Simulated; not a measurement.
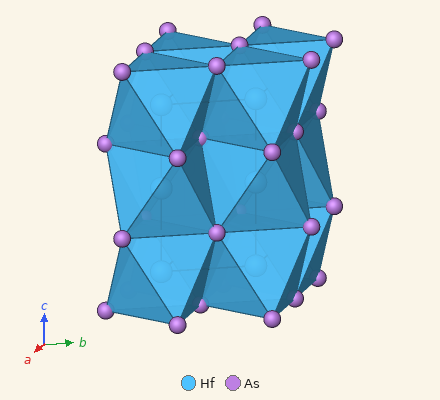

The structure; the drawing may span several cells.

Structure (in its standard cell), the end point of a relaxation with DFT PBE, scalar-relativistic, plane waves, PAW; the starting structure was generated, so it need not be a known form of this composition:

```
Hf As
1.0
     3.79110    0.00000    0.00000
    -1.89555    3.28319    0.00000
     0.00000    0.00000    6.55846
Hf As
2 2
Direct
  0.00000 0.00000 0.00000
  0.00000 0.00000 0.50000
  0.33333 0.66667 0.25000
  0.66667 0.33333 0.75000
```

> Predict the [001] zone-axis pattern (200 kV, kinematic, B = 0.3 Å²).

The spots form a hexagonal net with both shortest vectors at d = 3.28 Å, 60.0° apart. They are 1 -1 0 and 1 0 0. The pattern has symmetry 6mm. No reflection of this zone is absent.

Strongest reflections with d > 1.01 Å, one of each family (|F|² from tabulated Gaussian fits of the electron scattering factors, times a small damping for the curvature of the Ewald sphere):

```
   hkl  d (Å)  I (strongest = 100)
2 -1 0  1.896                  100
 1 0 0  3.283                   45
 3 0 0  1.094                   30
 2 0 0  1.642                   16
3 -1 0  1.241                    9
```

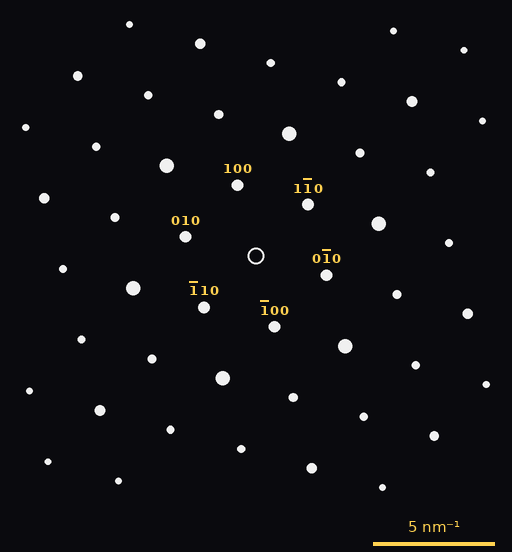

Calculated pattern, seen from the source side with [001] pointing towards the source.

The PBE cell relaxation behind this (4 atoms in its input) needed 1.8 min on one thread of Intel Xeon Platinum 8259CL (Skylake/Cascade Lake), with a peak memory of 0.64 GiB. Launch command: `dft run input.yaml --threads 1 --pin off --max-ram 2560MiB --backend cpu --events-out ev --progress --plain --runs-dir out`. The host was shared, so the time is rough. The program was a development build.
